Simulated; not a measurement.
Read the following structure.

```xyz
2
Lattice="4.6275 0.0000 0.0000 0.0000 4.6275 0.0000 0.0000 0.0000 4.6275" Properties=species:S:1:pos:R:3 pbc="T T T"
Ba    0.0000    0.0000    0.0000
Ba    2.3137    2.3137    2.3137
```

**Characterise the structure given above.**

The element is barium. Its lattice is body-centred cubic, its space group Im-3m (No. 229). In terms of structure types, this is body-centred cubic (W type). The cell holds two atoms. Each Ba has eight Ba in a cubic arrangement at 4.01 Å. The bonds build a three-dimensional framework.

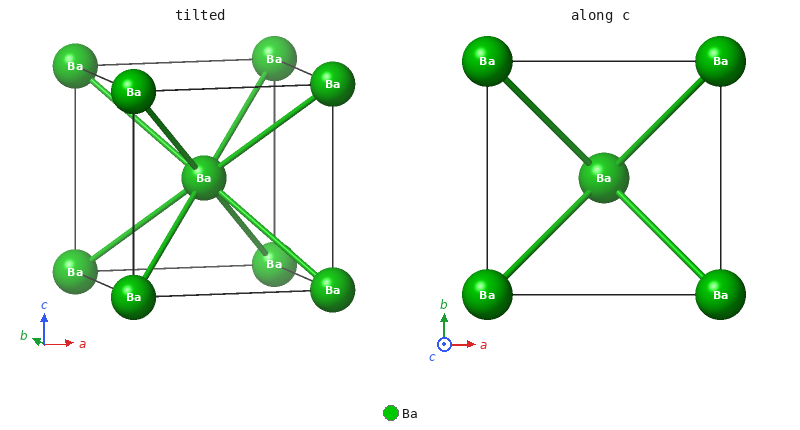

An orthographic ball-and-stick view of the structure, slightly off an axis and along the c axis. The lines enclose the conventional unit cell; boundary atoms appear with their images. Colours: barium green.

The structure was taken from a measured structure from the Crystallography Open Database. Earlier steps of the study may have refined or changed the cell and positions. It was run through an electronic-structure code as a DFT input.

A run of the calculation behind this took 1.3 s on 4 threads (processor not recorded). The program was a development build.
